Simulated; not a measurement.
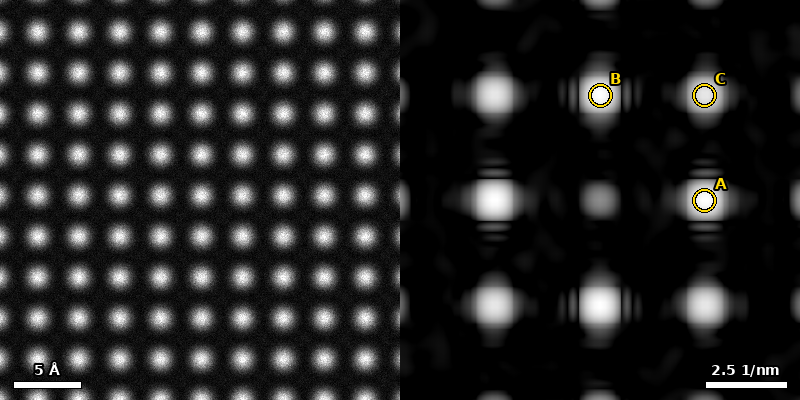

Z-contrast image of YbP (F-43m, No. 216) along [001]. The image is simulated as a sum over atoms of Z^1.8, blurred by a 1.30 Å probe (no channelling). The probe carries 25 % of its weight in a tail 2.5 times as wide. Shot noise was added. Model: the geometry given to an electronic-structure calculation, possibly off equilibrium; the starting structure was generated, so it need not be a known form of this composition.

The right panel is the modulus of the image's Fourier transform on a logarithmic scale.

a = 6.139 Å, b = 6.139 Å, c = 6.139 Å, α = 90.00°, β = 90.00°, γ = 90.00°

Index the marked spots and give their plane spacings (the zone axis points at the viewer; indices equivalent by symmetry, or all signs reversed, are as good).

Answer. A: (0 -2 0), d = 3.07 Å; B: (200), d = 3.07 Å; C: (2 -2 0), d = 2.17 Å. A and B enclose 90°, and every spot obeys the zone law hu + kv + lw = 0 for [001].

The PBEsol single point behind this (2 atoms in its input) took 8.8 s (wall time) on 4 threads (processor not recorded). The program was a development build.
